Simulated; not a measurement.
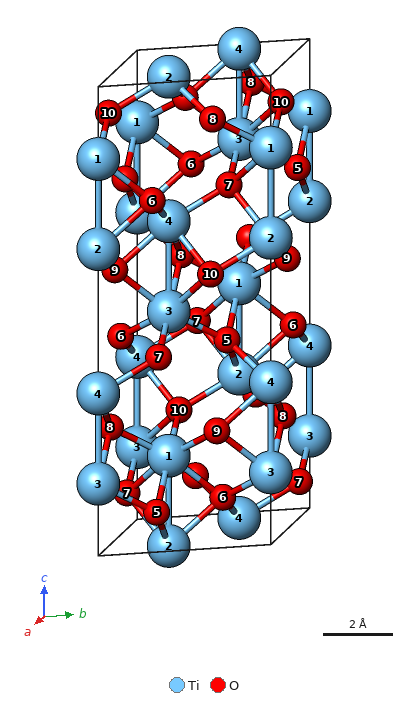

The structure as given in the input (ball-and-stick view of the cell 3 times as large as that of the calculation, set on its symmetry axes, seen slightly off an axis; atoms are numbered from 1 in the order of the input). Near neighbours in the crystal (not all of them lie inside the picture): Ti has 6 O at 2.06 to 2.12 Å and 1 Ti at 2.67 Å; O has 4 Ti at 2.06 to 2.12 Å.

Geometry relaxation of Ti$_{2}$O$_{3}$ (part 1 of 3)

System: Ti$_{2}$O$_{3}$ (R-3c, 10 atoms in the cell).
Method: DFT, PBE, plane-wave PAW, default files, scalar-relativistic, frozen cores, spin-polarised.

Its volume is 1.06 times that of the source entry. It belongs to a series of runs on one base structure; here: volume scaled by 1.06, ions relaxed. Figures and captions count atoms from 1; the log counts them from 0 in places.

Output:
```
Warning: output.stress: scf.convergence.dr2_threshold = 1e-7 eV (the SCF's general default) is looser than the 1e-9 eV advised for a printed stress (1e-10 eV for each atom of the cell: 10). What an SCF threshold leaves in a stress goes as its square root, and in the free energy as the threshold itself, and one threshold admits the most on a small cell: of the crystals measured, under no hybrid functional and no lock of the moments, on runs that ended without the residual-converged pass, on stresses that held no estimate of that error, the worst erred by over 100 MPa in a component at 1e-7 eV an atom and by under 5 at 1e-10. Every solve of this run answers to scf.convergence.dr2_threshold, and the tensor of one is reported: a single SCF on the reported geometry and on this run's grids (its basis.xc_grid and basis.ecutrho_ratio typed), with scf.convergence.dr2_threshold at 1e-9 eV or tighter, prints it and tightens no other solve. Else set scf.convergence.dr2_threshold to 1e-9 eV or tighter. The threshold is an SCF's pass mark: one that does not reach it within its budget of iterations ends unconverged, or closes short of it on a stop that the run arms, and scf.convergence.dr2_threshold's page says what that costs each kind of run
Engine: dft, x86_64-unknown-linux-gnu
Pseudopotentials: kind: paw
Pseudopotential: Ti, paw, valence charge 12, recommended cutoff 420 eV (normal), Ti.paw
Pseudopotential: O, paw, valence charge 6, recommended cutoff 420 eV (normal), O.paw
Functional definition: PBE
  parameter kappa = 0.804
  parameter beta = 0.06672455060314922
  exchange = pbe_x(kappa = kappa, mu = beta*pi^2/3)
  correlation = pbe_c(beta = beta)
Crystal: 10 atoms, lattice volume = 110.672 Å³
Basis set: ecut = 420 eV, 2163 PW (Γ), exchange–correlation on 80×80×80 points (8 copies of the dense FFT grid, shifted against one another)
Bands: 54, of which v1, the nominal top of the filled ones, is band 42 counted from 1 (41 counted from 0)
Symmetry: 12 space group operations
Space group: R-3c (ITA 167), of the structure as read, at distance tolerance 4.8e-5 Å
Magnetic group: BNS 167.103 (UNI 1333), of the structure as read, at distance tolerance 4.8e-5 Å
k-points: 85 of 729
Non-local potential: Ti, projectors of the file, l = 0: 3, l = 1: 2, l = 2: 3, l = 3: 1
Non-local potential: O, projectors of the file, l = 0: 2, l = 1: 2, l = 2: 1
PAW form: soft (Blöchl's): semilocal exchange-correlation on the pseudo side does not see the compensation charge
PAW one-centre angular grid: Ti, 590 points (default); XC on 64 Gauss nodes
PAW one-centre angular grid: O, 110 points (default); XC on 64 Gauss nodes
Initial density: superposition of atomic densities (chi_scale 0.1, normalization cell, long waves kept (reshape's long-wave potential 0.00 eV rms))
Starting moments: Σ|m| = 4 μB on 4 of 10 sites
Initial wavefunctions: pseudopotential atomic-orbital guess
Functional: x = pbe(κ = 0.804, μ = 0.2195149727645171), c = pbe(β = 0.06672455060314922)
SCF iter   1: F=—  HF=-13416.471876 eV  |F-HF|=—  |Δ(HF+E_count)|=         —  Δρ=3.29e-2 (↑2.38e-2 ↓3.29e-2)  dr2=3.22e0  dr2_m=1.40e-1  M=2.754 μB ∫|m|=3.089 μB  β_m=0.30  ethr=3.10e-3  ⟨swp⟩=5.2  Hψ=34604  notcnv=0
Mixer restart at iter 1: flushing history
preconditioner: auto → Kerker (q_TF=auto, 2.606 Å⁻¹)  [metal: Δε(μ)=0.002 eV  Ē_g=9.820 eV  σ=0.050 eV  W_gap=0.01  n_scr=26 (ndim 8)  ℏωp=25.5 eV  f_vac=0.000  D(μ)=10.63/eV (n_scr^D=138)]
spin=Collinear: Kerker preconditioning applied to the charge; magnetization (m = ρ↑ − ρ↓) channel mixes plain (no charge-response kernel on spin).
SCF iter   2: F=—  HF=-13416.793710 eV  |F-HF|=—  |Δ(HF+E_count)|=   3.22e-1  Δρ=2.54e-2 (↑1.75e-2 ↓2.54e-2)  dr2=1.94e0  dr2_m=1.13e-1  M=2.556 μB ∫|m|=2.868 μB  β_m=0.65  ethr=3.10e-3  ⟨swp⟩=2.0  Hψ=12181  notcnv=0  defer=181
SCF iter   3: F=—  HF=-13416.859859 eV  |F-HF|=—  |Δ(HF+E_count)|=   6.61e-2  Δρ=1.16e-2 (↑8.51e-3 ↓1.16e-2)  dr2=2.45e-1  dr2_m=6.56e-2  M=1.578 μB ∫|m|=1.859 μB  β_m=0.77  ethr=2.31e-3  ⟨swp⟩=2.0  Hψ=14329  notcnv=0  defer=181
SCF iter   4: F=—  HF=-13417.110041 eV  |F-HF|=—  |Δ(HF+E_count)|=         —  Δρ=1.51e-2 (↑1.51e-2 ↓1.19e-2)  dr2=6.53e-2  dr2_m=1.66e-1  M=0.283 μB ∫|m|=0.489 μB  β_m=0.77  ethr=2.92e-4  ⟨swp⟩=2.5  Hψ=15701  notcnv=0  defer=174
Mixer restart at iter 4: flushing history
SCF iter   5: F=—  HF=-13417.122589 eV  |F-HF|=—  |Δ(HF+E_count)|=   1.25e-2  Δρ=6.47e-3 (↑4.82e-3 ↓6.47e-3)  dr2=2.22e-2  dr2_m=2.78e-2  M=0.131 μB ∫|m|=0.245 μB  β_m=0.89  ethr=7.77e-5  ⟨swp⟩=2.6  Hψ=16768  notcnv=0  defer=143
SCF iter   6: F=—  HF=-13417.125785 eV  |F-HF|=—  |Δ(HF+E_count)|=   3.20e-3  Δρ=3.87e-3 (↑3.87e-3 ↓2.25e-3)  dr2=2.94e-2  dr2_m=1.66e-3  M=0.039 μB ∫|m|=0.083 μB  β_m=0.77  ethr=2.64e-5  ⟨swp⟩=3.6  Hψ=20501  notcnv=0  defer=10
SCF iter   7: F=—  HF=-13417.125315 eV  |F-HF|=—  |Δ(HF+E_count)|=   4.70e-4  Δρ=5.58e-4 (↑4.12e-4 ↓5.58e-4)  dr2=1.21e-3  dr2_m=1.27e-4  M=0.009 μB ∫|m|=0.033 μB  β_m=0.89  ethr=2.64e-5  ⟨swp⟩=2.0  Hψ=15953  notcnv=0  defer=8
SCF iter   8: F=—  HF=-13417.125748 eV  |F-HF|=—  |Δ(HF+E_count)|=   4.33e-4  Δρ=1.72e-4 (↑9.83e-5 ↓1.72e-4)  dr2=7.71e-5  dr2_m=8.78e-6  M=-0.002 μB ∫|m|=0.005 μB  β_m=0.94  ethr=1.44e-6  ⟨swp⟩=2.0  Hψ=12703  notcnv=0
SCF iter   9: F=—  HF=-13417.125783 eV  |F-HF|=—  |Δ(HF+E_count)|=   3.55e-5  Δρ=4.68e-5 (↑4.21e-5 ↓4.68e-5)  dr2=1.01e-5  dr2_m=7.18e-7  M=-0.000 μB ∫|m|=0.002 μB  β_m=0.97  ethr=9.18e-8  ⟨swp⟩=2.1  Hψ=13001  notcnv=0
SCF iter  10: F=—  HF=-13417.125789 eV  |F-HF|=—  |Δ(HF+E_count)|=   6.25e-6  Δρ=2.02e-5 (↑2.02e-5 ↓1.32e-5)  dr2=8.02e-7  dr2_m=1.01e-7  M=-0.000 μB ∫|m|=0.001 μB  β_m=0.96  ethr=1.21e-8  ⟨swp⟩=2.0  Hψ=13286  notcnv=0
SCF iter  11: F=—  HF=-13417.125790 eV  |F-HF|=—  |Δ(HF+E_count)|=   4.06e-7  Δρ=5.70e-6 (↑5.70e-6 ↓4.67e-6)  dr2=4.28e-8  dr2_m=1.76e-8  M=-0.000 μB ∫|m|=0.000 μB  β_m=0.98  ethr=9.55e-10  ⟨swp⟩=2.7  Hψ=18726  notcnv=0
SCF iter  12: F=-13417.125790 eV  HF=-13417.125790 eV  |F-HF|=3.58e-9  |Δ(HF+E_count)|=   7.75e-8  Δρ=1.59e-6 (↑1.59e-6 ↓1.53e-6)  dr2=7.51e-9  dr2_m=7.62e-10  M=-0.000 μB ∫|m|=0.000 μB  ethr=5.09e-11  ⟨swp⟩=6.0  Hψ=51212  notcnv=0
WARN: the starting moments were not kept: the SCF closed with an absolute magnetisation of 1.0e-4 μB, where they sum to 4 μB in size (4 sites). That is at most 0.1 of that sum. Measured as dr2_m measures the in/out step, that magnetisation stands 1.2e-9 eV from none, at or under the dr2_threshold of 1.0e-5 eV: it is no larger than a step whose dr2_m would equal this threshold. The system may hold no moment; this SCF shows only that its start led to no more than that. To try another start: raise the starting moments (crystal.atoms[].spin, magnetization.per_species, magnetization.initial_magnetization, or on a non-collinear deck that types none of these the spinor_matrix: blocks that start its atoms; where the total moment is fixed, keep their sum and leave initial_magnetization as it is; typed ones take the place of any that the run laid by itself, positive ones on a crystal's lanthanoids without a Hubbard term where scf.initial_density.shell_occupations: [] is typed) or, if the notice of its spin-set hold's release reads "site moments contracting" or "site moments show no strong build", lengthen the hold (scf.mixing.spin_hold: { on: { confirm: 4 } }). Each may lead to a state that holds a moment. A second SCF, from the converged charge density, with the starting moments and any scf.initial_density.shell_occupations laid on it anew, would have followed, and was not run: the deck does not ask for one (magnetization.retry_lost_moments is false, the default). To let it run, set magnetization.retry_lost_moments: true and run the deck again, where that key's refused combinations let it; where memory then withholds it, that run's warning says so.
SCF 1 converged in 12 iterations: F = -13417.125790 eV  dr2 = 7.51e-9
  greatest PAW one-centre occupation: 0.999 electrons in one spin orbital (limit 2), on the Ti atom at site 3 (counted from 0), in its partial waves of l = 0
relax step   1: F+E_penalty+E_count = -13417.12578978 eV  Δ(F+E_penalty+E_count) = +0.000e0 eV  max|allowed force component| = 1.463e-1 eV/Å  Δτ_max = 0.0000 Å  (12 SCF iters, dr2 threshold 1.00e-5 eV, accepted)
Initial density: handed on by an earlier stage of this run
Starting moments: Σ|m| = 4 μB on 4 of 10 sites; this step starts from the density that it was given
Initial wavefunctions: those handed on with the density
iter 1 solved again at ethr=2.33e-7 eV; its pass at ethr=3.10e-3 eV (dr2=1.95e-4 eV) is discarded
SCF iter   1: F=—  HF=-13417.129728 eV  |F-HF|=—  |Δ(HF+E_count)|=         —  Δρ=2.92e-4 (↑2.92e-4 ↓2.84e-4)  dr2=2.04e-4  dr2_m=4.44e-7  M=-0.000 μB ∫|m|=0.000 μB  β_m=0.65  ethr=2.33e-7  ⟨swp⟩=2.0  Hψ=25964  notcnv=0
preconditioner: auto → Kerker (q_TF=auto, 2.337 Å⁻¹)  [metal: Δε(μ)=0.050 eV  Ē_g=9.694 eV  σ=0.050 eV  W_gap=0.24  n_scr=20 (ndim 8)  ℏωp=25.5 eV  f_vac=0.019  D(μ)=3.28/eV (n_scr^D=20)]
spin=Collinear: Kerker preconditioning applied to the charge; magnetization (m = ρ↑ − ρ↓) channel mixes plain (no charge-response kernel on spin).
SCF iter   2: F=—  HF=-13417.129724 eV  |F-HF|=—  |Δ(HF+E_count)|=   4.80e-6  Δρ=1.36e-4 (↑1.36e-4 ↓1.34e-4)  dr2=6.01e-5  dr2_m=7.27e-8  M=-0.000 μB ∫|m|=0.000 μB  β_m=0.65  ethr=2.33e-7  ⟨swp⟩=2.0  Hψ=11856  notcnv=0
SCF iter   3: F=—  HF=-13417.129727 eV  |F-HF|=—  |Δ(HF+E_count)|=   3.55e-6  Δρ=4.58e-5 (↑4.58e-5 ↓4.57e-5)  dr2=1.03e-5  dr2_m=1.73e-9  M=-0.000 μB ∫|m|=0.000 μB  β_m=0.68  ethr=7.15e-8  ⟨swp⟩=2.0  Hψ=12494  notcnv=0
iter 4 did not close the SCF: its close was put off for a magnetic moment that had not settled (scf_convergence_deferred on its scf_iter line)
SCF iter   4: F=-13417.129726 eV  HF=-13417.129726 eV  |F-HF|=2.61e-8  |Δ(HF+E_count)|=   1.57e-6  Δρ=1.36e-5 (↑1.36e-5 ↓1.36e-5)  dr2=8.16e-7  dr2_m=1.20e-9  M=-0.000 μB ∫|m|=0.000 μB  β_m=0.84  ethr=1.59e-9  ⟨swp⟩=7.0  Hψ=57658  notcnv=0
SCF iter   5: F=-13417.129726 eV  HF=-13417.129726 eV  |F-HF|=7.19e-10  |Δ(HF+E_count)|=   1.32e-7  Δρ=4.82e-6 (↑4.80e-6 ↓4.82e-6)  dr2=1.29e-7  dr2_m=3.78e-12  M=-0.000 μB ∫|m|=0.000 μB  ethr=9.72e-10  ⟨swp⟩=6.6  Hψ=53431  notcnv=0
the starting moments were not kept: the SCF closed with an absolute magnetisation of 5.3e-6 μB, where they sum to 4 μB in size (4 sites). That is at most 0.1 of that sum. Measured as dr2_m measures the in/out step, that magnetisation stands 2.6e-12 eV from none, at or under the dr2_threshold of 1.3e-6 eV: it is no larger than a step whose dr2_m would equal this threshold.
SCF 2 converged in 5 iterations: F = -13417.129726 eV  dr2 = 1.29e-7
relax step   2: F+E_penalty+E_count = -13417.12972567 eV  Δ(F+E_penalty+E_count) = -3.936e-3 eV  max|allowed force component| = 1.366e-1 eV/Å  Δτ_max = 0.0053 Å  (5 SCF iters, dr2 threshold 1.34e-6 eV, accepted)
SCF iter   1: F=—  HF=-13417.135949 eV  |F-HF|=—  |Δ(HF+E_count)|=         —  Δρ=1.20e-3 (↑1.20e-3 ↓1.10e-3)  dr2=3.43e-3  dr2_m=5.80e-4  M=0.000 μB ∫|m|=0.006 μB  β_m=0.65  ethr=1.31e-5  ⟨swp⟩=2.0  Hψ=18579  notcnv=0
preconditioner: auto → Kerker (q_TF=auto, 2.337 Å⁻¹)  [metal: Δε(μ)=0.045 eV  Ē_g=9.712 eV  σ=0.050 eV  W_gap=0.22  n_scr=20 (ndim 8)  ℏωp=25.5 eV  f_vac=0.021  D(μ)=3.09/eV (n_scr^D=14)]
spin=Collinear: Kerker preconditioning applied to the charge; magnetization (m = ρ↑ − ρ↓) channel mixes plain (no charge-response kernel on spin).
SCF iter   2: F=—  HF=-13417.135648 eV  |F-HF|=—  |Δ(HF+E_count)|=   3.01e-4  Δρ=5.16e-4 (↑5.16e-4 ↓5.14e-4)  dr2=1.04e-3  dr2_m=9.50e-5  M=0.000 μB ∫|m|=0.003 μB  β_m=0.65  ethr=4.08e-6  ⟨swp⟩=2.5  Hψ=14836  notcnv=0
SCF iter   3: F=—  HF=-13417.135595 eV  |F-HF|=—  |Δ(HF+E_count)|=   5.28e-5  Δρ=1.43e-4 (↑1.40e-4 ↓1.43e-4)  dr2=1.17e-4  dr2_m=2.43e-7  M=0.000 μB ∫|m|=0.000 μB  β_m=0.64  ethr=1.23e-6  ⟨swp⟩=2.0  Hψ=12578  notcnv=0
SCF iter   4: F=—  HF=-13417.135564 eV  |F-HF|=—  |Δ(HF+E_count)|=   3.11e-5  Δρ=6.26e-5 (↑5.81e-5 ↓6.26e-5)  dr2=1.50e-5  dr2_m=1.01e-6  M=0.000 μB ∫|m|=0.000 μB  β_m=0.82  ethr=1.39e-7  ⟨swp⟩=2.0  Hψ=12576  notcnv=0
SCF iter   5: F=—  HF=-13417.135567 eV  |F-HF|=—  |Δ(HF+E_count)|=   3.53e-6  Δρ=1.51e-5 (↑1.51e-5 ↓1.51e-5)  dr2=1.47e-6  dr2_m=3.52e-10  M=-0.000 μB ∫|m|=0.000 μB  β_m=0.91  ethr=1.78e-8  ⟨swp⟩=2.0  Hψ=12551  notcnv=0
SCF iter   6: F=-13417.135568 eV  HF=-13417.135568 eV  |F-HF|=8.26e-8  |Δ(HF+E_count)|=   9.41e-7  Δρ=5.43e-6 (↑5.43e-6 ↓5.37e-6)  dr2=1.26e-7  dr2_m=2.41e-11  M=-0.000 μB ∫|m|=0.000 μB  ethr=1.39e-9  ⟨swp⟩=6.9  Hψ=56832  notcnv=0
the starting moments were not kept: the SCF closed with an absolute magnetisation of 4.3e-6 μB, where they sum to 4 μB in size (4 sites). That is at most 0.1 of that sum. Measured as dr2_m measures the in/out step, that magnetisation stands 1.4e-12 eV from none, at or under the dr2_threshold of 1.2e-6 eV: it is no larger than a step whose dr2_m would equal this threshold.
SCF 3 converged in 6 iterations: F = -13417.135568 eV  dr2 = 1.26e-7
relax step   3: F+E_penalty+E_count = -13417.13556830 eV  Δ(F+E_penalty+E_count) = -5.843e-3 eV  max|allowed force component| = 5.323e-2 eV/Å  Δτ_max = 0.0103 Å  (6 SCF iters, dr2 threshold 1.17e-6 eV, accepted)
```

Cost: the run behind this (10 atoms in its input) needed 43 s (wall time) on 4 threads of Intel Xeon 6975P-C (Granite Rapids), with a peak memory of 1.2 GiB. Command: `dft run input.yaml --threads 4 --pin off --max-ram 8192MiB --backend cpu --events-out ev --progress --plain --runs-dir out`. The host was shared with other jobs. The program was a development build.
